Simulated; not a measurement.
Li2S

```
Li S
1.0
     7.49905    0.00000    0.00000
     0.00000   16.82992    0.00000
     0.00000    0.00000    6.80939
Li S
12 6
Cartesian
  1.8748 4.2075 3.4047
  5.6243 12.6224 3.4047
  1.8748 12.6224 3.4047
  5.6243 4.2075 3.4047
  0.0000 6.8496 1.6241
  3.7495 15.2646 1.6241
  0.0000 6.8496 5.1853
  3.7495 15.2646 5.1853
  0.0000 9.9803 1.6241
  3.7495 1.5654 1.6241
  0.0000 9.9803 5.1853
  3.7495 1.5654 5.1853
  0.0000 5.4682 3.4047
  3.7495 13.8832 3.4047
  0.0000 11.3617 3.4047
  3.7495 2.9468 3.4047
  0.0000 8.4150 0.0000
  3.7495 0.0000 0.0000
```

Space group Cmmm; a structure generated by program, which may or may not match a known phase.

Level of theory: DFT PBE, scalar-relativistic, plane waves, PAW.

In a PAW calculation such maps are meaningful between the atoms, not at the nuclei.

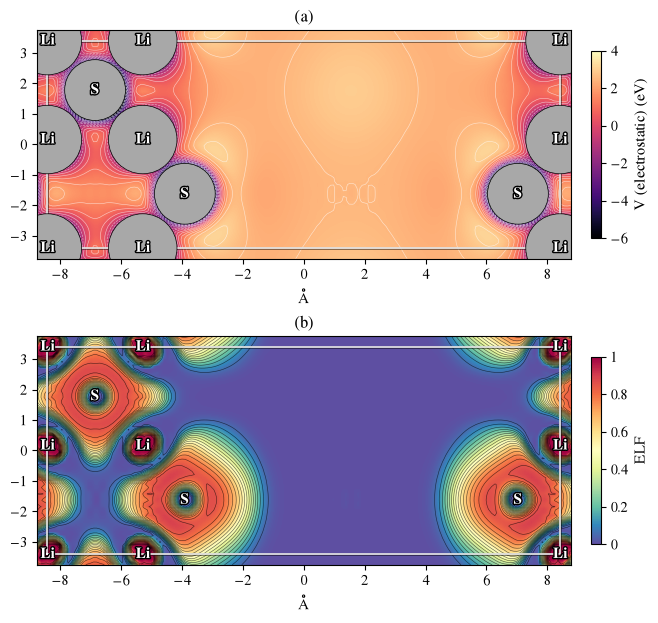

Figure 1. (a) electrostatic potential (local pseudopotential plus Hartree) felt by an electron; (b) electron localisation function on the (100) plane of the conventional cell. Grey discs cover the atomic cores in the potential map.

> Read the bonding off the picture.

- The plane passes through Li and S nuclei.
- Li–S (2.26 Å): the ELF peaks at about 0.85 in the valence shell of S, 0.9 Å from its nucleus, and falls to about 0.05 next to Li; an ionic contact with no shared pair.
- The features right at Li lie inside the PAW spheres, where the map follows smoothed inner orbitals and isn't to be read closely.
- Outside the cores the potential energy rises away from the atoms and is highest about 1.7 Å from the nearest atoms; its zero is arbitrary.

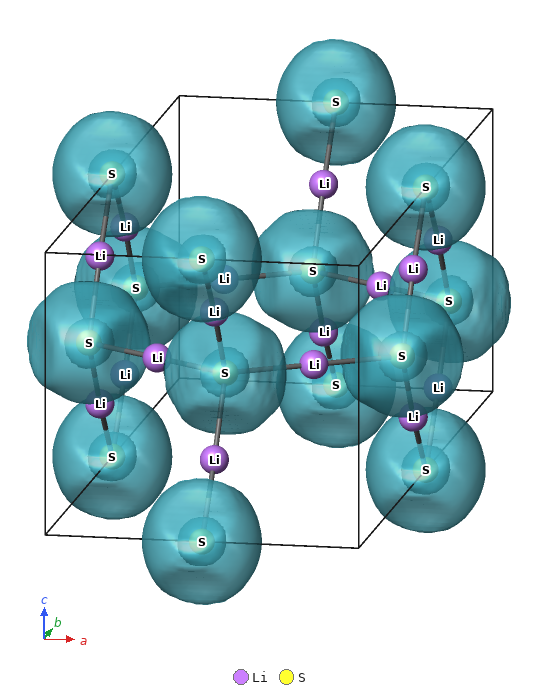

Figure 2. Isosurface of the ELF at 0.75 (cyan), seen slightly off an axis. Only the valence region is drawn (cores and ρ < 0.01 e/Å³ removed). Sticks mark near contacts.

> Where are the electrons localised?

The ELF exceeds this value in six regions wrapped around S (the valence shell of each), counted in one cell of 18 atoms. Any copies at cell faces, edges or corners count once. Profiles from the grid: Li–S (2.25 Å): the ELF peaks at about 0.90 in the valence shell of S, 0.9 Å from its nucleus, and falls to about 0.05 next to Li (an ionic contact with no shared pair).

> Which way does charge flow, and how much by Bader's partition?

Electrons move from Li towards S. Bader charges: Li +0.87 and S −1.74 e.

> Metal or insulator at this level of theory?

It is gapped, with a Kohn–Sham gap of 3.0 eV on the k-point mesh (the band edges may lie off the mesh, which would make the gap smaller).

Run time: the PBE single point behind this (9 atoms in its input) needed 2.6 min (wall time) on one thread of Intel Xeon Platinum 8488C (Sapphire Rapids), with a peak memory of 1.6 GiB. The command was `dft run input.yaml --threads 1 --pin off --max-ram 2560MiB --backend cpu --events-out ev --progress --plain --runs-dir out`. The host was shared, so the time is rough. The program was a development build.
